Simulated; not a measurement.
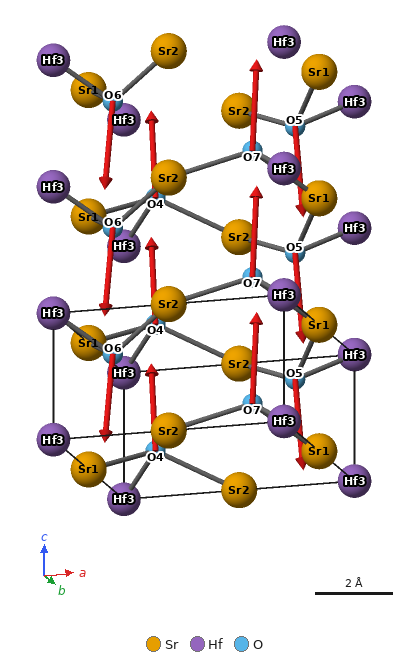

This is a relaxation of crystalline Sr2HfO4 (built on the Cu2WS4-111 type type). The starting structure is drawn; red arrows show the displacements (the part carried along by the change of the cell is left out), 50 times their true length.

A ball-and-stick model of the cell of the calculation, repeated 1 × 1 × 3 with one cell outlined, seen from a free direction.

Theory: DFT, r2SCAN+rVV10, plane waves, PAW. (plane-wave cutoff 500 eV; k-point mesh 4 × 4 × 6; occupations fermi dirac; smearing width 0.03 eV; no spin polarisation; cell and atoms relaxed; force threshold 0.01 eV/Å; at most 120 steps)

### Which element moves most?

Oxygen: up to 0.049 Å, against 0.000 Å for strontium.

### Describe the change and its energy.

After 4 accepted moves (5 points after the start) the energy has fallen by 2.3 meV per atom. Largest force component: 0.091 eV/Å at the start, 0.0045 eV/Å at the end. Pressure: 0.24 GPa at the start and 0.02 GPa at the end. At 1 point the geometry stayed and the basis and grid were re-selected for the new cell (energy shift of 0.2 meV per atom at most each time). The largest moves relative to the cell, 0.049 Å, are those of O4, O5, O6 and O7. O5 goes along −c. Sr and Hf stay in place. Cell: a = b 6.314 → 6.311 Å (0.0 %), c 3.428 → 3.337 Å (−2.7 %). Volume −2.8 %. Some distances before and after: Sr1–Sr1 3.428 → 3.337 Å, Hf3–Hf3 3.428 → 3.337 Å, Sr1–O4 2.451 → 2.460 Å, Hf3–O4 1.976 → 1.982 Å. The space group stays P-42m (No. 111). The run took 96 s on 2 threads of AMD EPYC 7R13 Processor (Zen 3), on a shared host, peak memory 0.94 GiB.
